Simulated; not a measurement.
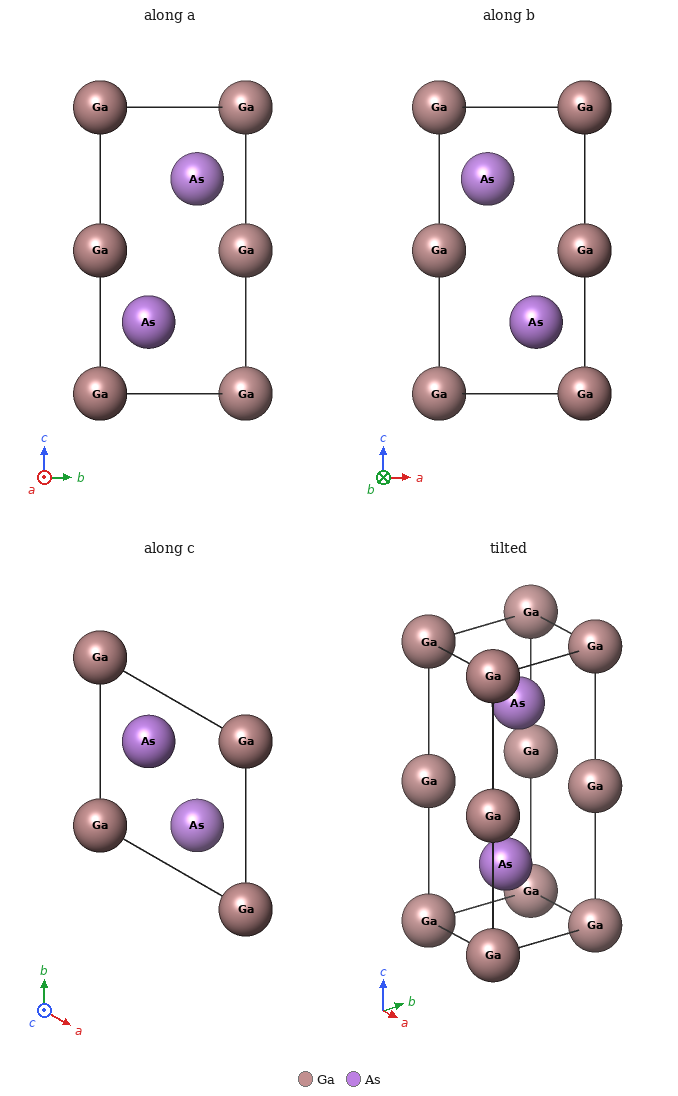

Drawn in the spheres-only manner and seen along the a axis, along the b axis, along the c axis and slightly off an axis. The lines enclose the conventional unit cell; boundary atoms appear with their images.

Lattice parameters: a = 3.7726 Å, b = 3.7726 Å, c = 6.4284 Å, α = 90.000°, β = 90.000°, γ = 120.000°.

### Record the structure as a CIF in P1 with every atom of the cell.

```cif
data_structure
_symmetry_space_group_name_H-M 'P 1'
_symmetry_Int_Tables_number 1
_cell_length_a 3.7726
_cell_length_b 3.7726
_cell_length_c 6.4284
_cell_angle_alpha 90.000
_cell_angle_beta 90.000
_cell_angle_gamma 120.000
_cell_volume 79.24
loop_
_atom_site_label
_atom_site_type_symbol
_atom_site_fract_x
_atom_site_fract_y
_atom_site_fract_z
_atom_site_occupancy
Ga1 Ga 0.0000 0.0000 0.0000 1
Ga2 Ga 0.0000 0.0000 0.5000 1
As1 As 0.3333 0.6667 0.7500 1
As2 As 0.6667 0.3333 0.2500 1
```

It goes back to a structure type filled with these elements by a generator (whether the compound takes this form wasn't checked). The structure drawn was relaxed with DFT PBE, scalar-relativistic, plane waves, PAW.

Cost: the PBE cell relaxation behind this (4 atoms in its input) needed 83 s of wall time on one thread of Arm Neoverse V1, with a peak memory of 0.55 GiB. Command: `dft run input.yaml --threads 1 --pin off --max-ram 2048MiB --backend cpu --events-out ev --progress --plain --runs-dir out`. The host was shared, so the time is rough. The program was a development build.
